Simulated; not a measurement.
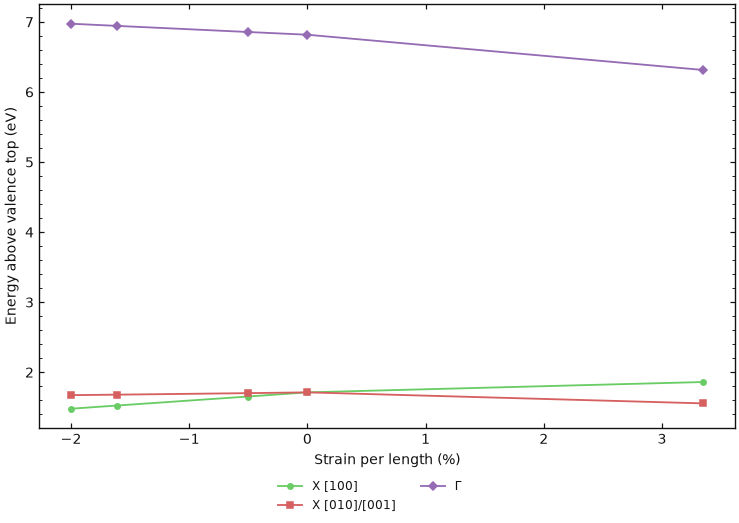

Lowest conduction level at each named k point, counted from the valence-band top at Γ.

System: zincblende SiC, space group F-43m, 2 atoms in the primitive cell, relaxed with r2SCAN; unstrained, cubic a = 4.356 Å. The cell is strained along x with the other two lengths held; symmetry fixes the atoms. Points keep the names of the unstrained cell; those that the strain makes unlike carry their directions on the cubic axes x, y, z. Method: r2SCAN, built-in PAW set, no spin polarisation, no spin-orbit coupling, 10×10×10 k mesh, 500 eV cutoff.

How does the strain split the X points of the conduction band?

Unstrained, the X points are equivalent. At +3.35 % the lowest conduction level is 1.56 eV at X [010]/[001] and 1.86 eV at X [100] above the valence top, a splitting of 0.30 eV, or 91 meV for each 1 % of strain on average.

The values:
```csv
strain,X [100] (eV),X [010]/[001] (eV),Γ (eV)
−2 %,1.48,1.67,6.98
−1.61 %,1.53,1.68,6.94
−0.5 %,1.65,1.70,6.86
0 %,1.71,1.71,6.82
+3.35 %,1.86,1.56,6.31
```

The strain splits the threefold valence top at Γ, and levels count from its highest part. The PAW data sets were made with another functional. LDA, GGA and most meta-GGA functionals understate gaps. The cell was built by a generator and needn't be a form met in nature.

Run times: 5 timed runs behind this (r2SCAN single point; inputs of 2 atoms) needed 1.7 to 3.5 s of wall time each (median 2.2 s), on 2 to 4 threads of Arm Neoverse V1 (where recorded). Some hosts were shared, and the program was a development build.
